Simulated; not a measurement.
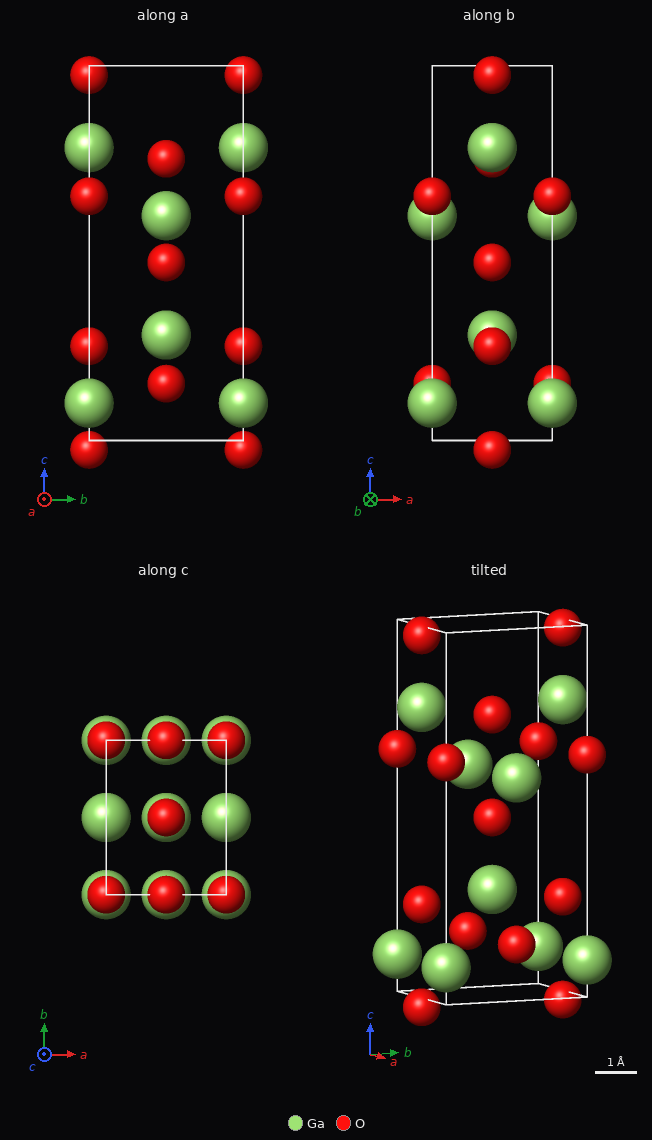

The image is a spheres-only drawing of a crystal, viewed along the a axis, along the b axis, along the c axis and slightly off an axis. The conventional unit cell is drawn as a box.

Lattice parameters: a = 2.9585 Å, b = 3.8008 Å, c = 9.2300 Å, α = 90.000°, β = 90.000°, γ = 90.000°.

**Record the structure as a CIF with its space group and independent sites, with free fractional coordinates to two decimals.**

```cif
data_structure
_symmetry_space_group_name_H-M 'A m m 2'
_symmetry_Int_Tables_number 38
_cell_length_a 2.9585
_cell_length_b 3.8008
_cell_length_c 9.2300
_cell_angle_alpha 90.000
_cell_angle_beta 90.000
_cell_angle_gamma 90.000
_cell_volume 103.79
loop_
_atom_site_label
_atom_site_type_symbol
_atom_site_symmetry_multiplicity
_atom_site_Wyckoff_symbol
_atom_site_fract_x
_atom_site_fract_y
_atom_site_fract_z
_atom_site_occupancy
Ga1 Ga 2 a 0.00 0.00 0.10 1
Ga2 Ga 2 b 0.50 0.50 0.28 1
O1 O 2 a 0.00 0.50 0.15 1
O2 O 2 b 0.50 0.50 0.48 1
O3 O 2 b 0.50 0.00 0.25 1
```

The initial geometry was a structure type filled with these elements by a generator (whether the compound takes this form wasn't checked). It was relaxed at fixed volume with the program, DFT PBE, scalar-relativistic, plane waves, PAW.

At this level of theory the cell isn't at rest (compressed, at 23 GPa), so its distances can differ from those at equilibrium, the more so the softer the solid.

The PBE fixed-volume relaxation behind this (5 atoms in its input) took 47 s of wall time on one thread of Intel Xeon 6975P-C (Granite Rapids), with a peak memory of 0.49 GiB. Command: `dft run input.yaml --threads 1 --pin off --max-ram 2560MiB --backend cpu --events-out ev --progress --plain --runs-dir out`. The host was shared, and the program was a development build.
